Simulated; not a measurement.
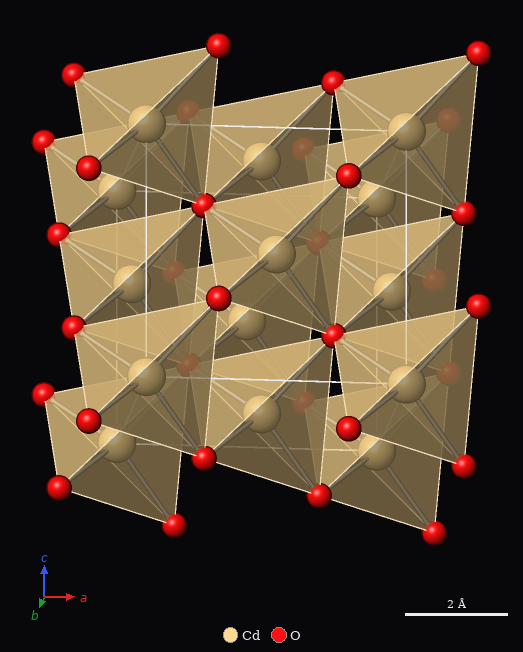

Reference structure: a crystal of CdO (a generated structure, set up in F-43m). Style: polyhedral. Shown: the conventional cell (4 times the calculation's cell), from a free direction. Lengths and directions refer to the drawn axes.

Computed with an electronic-structure code, DFT, PBE, PAW with the program's default frozen-core files, scalar-relativistic. (plane-wave cutoff 420 eV; k-point mesh 13 × 13 × 13; occupations fermi dirac; smearing width 0.05 eV; no spin polarisation)

Change: All lengths are scaled by −0.8 % (volume −2.5 %), the atoms keeping their fractional coordinates. No relaxation follows.

Question: Predict the response.

Answer: It costs 3.2 meV per atom. The pressure goes from 0.0 to 2.5 GPa. All forces vanish by symmetry. Near-neighbour distances before and after: Cd–O 2.223 → 2.204 Å. The space group stays F-43m (No. 216).

Cost: of two timed runs behind this (inputs of 2 atoms), the shorter needed 5.6 s of wall time and the longer 21 s, on one thread of Arm Neoverse V2. The hosts were shared, and the program was a development build.
